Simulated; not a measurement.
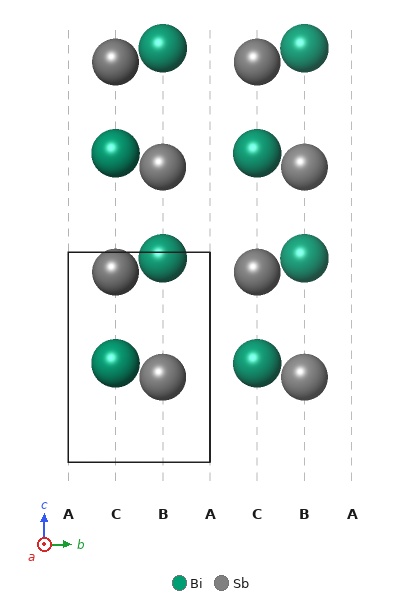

The picture looks along a close-packed row of the hexagonal mesh; c points upwards. The dashed lines mark the three columns A (0, 0), B (1/3, 2/3) and C (2/3, 1/3). The sequence starts with the first layer at or above the cell's origin.

System BiSb; source of the atomic positions: the geometry relaxed with DFT, PBE, PAW with the program's default frozen-core files, scalar-relativistic; the starting structure was generated, so it need not be a known form of this composition.

**Give the sequence of layers in one repeat, with element and column.**

Sb(B) – Bi(C) – Sb(C) – Bi(B) (four layers in 6.88 Å).

**How are the Sb layers alone stacked?**

Sb layers alone: BC, the hexagonal close-packed type.

**Which positions between or in the Sb layers do the other atoms fill?**

Bi: two tetrahedral sites (per hexagonal cell).

**What short polytype symbol fits?**

Polytype symbol 2H, the symbol of a tetrahedral polytype (number of double layers in the repeat and lattice).

Heights of the layers:

```tsv
layer	atoms (column)	height (Å)	to next (Å)
1	Sb(B)	2.79	0.45
2	Bi(C)	3.24	2.99
3	Sb(C)	6.23	0.45
4	Bi(B)	6.68	2.99
```

The run behind this (4 atoms in its input) took 2.6 min (wall time) on one thread (processor not recorded). The command was `dft run input.yaml --threads 1 --pin off --max-ram 3072MiB --backend cpu --events-out ev --progress --plain --runs-dir out`. The program was a development build.
